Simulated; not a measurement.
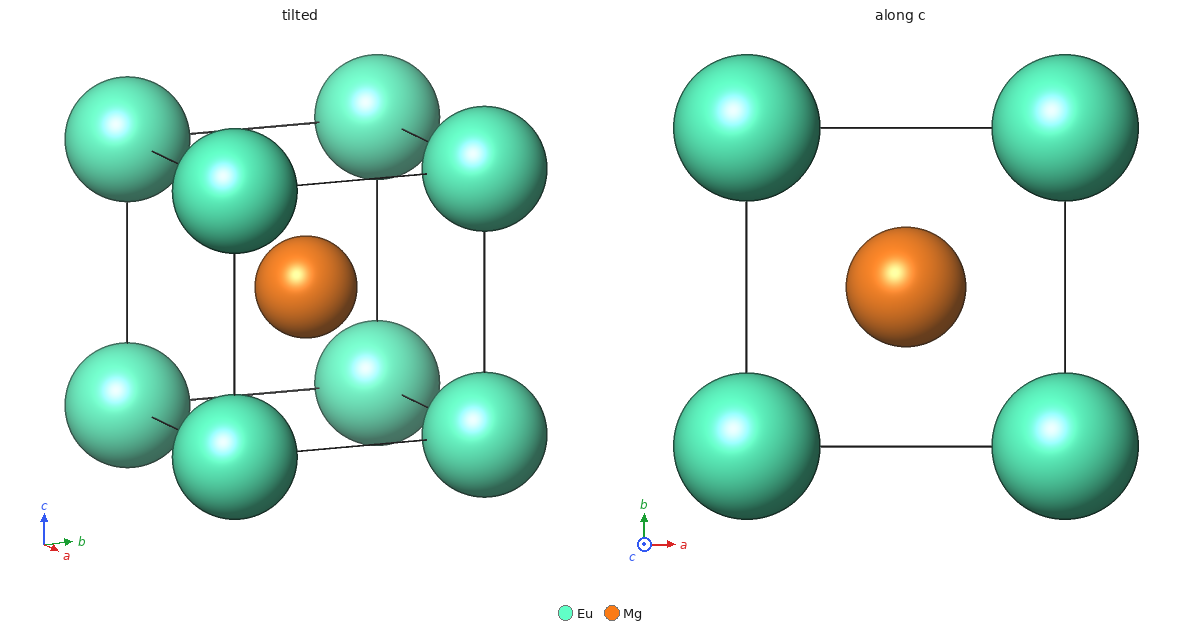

The figure gives a spheres-only picture of the atoms, viewed slightly off an axis and along the c axis. The lines enclose the conventional unit cell; boundary atoms appear with their images.

EuMg, caesium chloride (CsCl, B2) type, space group Pm-3m (No. 221), a = 4.071 Å, b = 4.071 Å, c = 4.071 Å, α = 90.00°, β = 90.00°, γ = 90.00°. Its origin is a structure type filled with these elements by a generator (whether the compound takes this form wasn't checked). Earlier steps of the study, as a rule a relaxation of our own, may have changed the cell and positions, so they can lie some per cent off the listed ones. It was the input of a calculation with the program.

This one geometry was computed with an electronic-structure code (DFT, plane waves, PAW) at five levels of theory: PBE+U (U_eff = 1.00 eV on Eu f), PBE+U with spin-orbit coupling (U_eff = 6.00 eV on Eu f), PBE+U (U_eff = 2.00 eV on Eu f), PBE+U (U_eff = 6.00 eV on Eu f) and PBE+U (U_eff = 3.00 eV on Eu f).

How does the band gap change with the level of theory?

Answer. All levels give a metal.

Collect the results in a table.

Answer.
| level | cutoff (eV) | k-mesh of the run's cell | gap (eV) | pressure (GPa) | absolute moment (μB/atom) |
| --- | --- | --- | --- | --- | --- |
| PBE+U (U_eff = 1.00 eV on Eu f) | 420 | 8×8×4 | metal | -0.8 | 3.70 |
| PBE+U with spin-orbit coupling (U_eff = 6.00 eV on Eu f) | 420 | 8×8×4 | metal | -0.1 | 3.70 |
| PBE+U (U_eff = 2.00 eV on Eu f) | 420 | 8×8×4 | metal | -0.5 | 3.71 |
| PBE+U (U_eff = 6.00 eV on Eu f) | 420 | 8×8×4 | metal | 0.0 | 3.73 |
| PBE+U (U_eff = 3.00 eV on Eu f) | 420 | 8×8×4 | metal | -0.4 | 3.72 |

Gaps are taken on the k-mesh, the band path or extra points of each run.

Timing: 5 timed runs behind this (inputs of 4 atoms) took 24 s to 4.6 min of wall time each (median 30 s), on 2 threads of Arm Neoverse V1. Of these: PBE+U single point (3 runs), 24 to 30 s each; PBE+U single point with spin-orbit coupling, 4.6 min. Launch command: `dft run input.yaml --threads 2 --pin off --max-ram 2662MiB --backend cpu --events-out ev --progress --plain --runs-dir out`. This isn't a like-for-like benchmark. The hosts were shared, and the program was a development build.
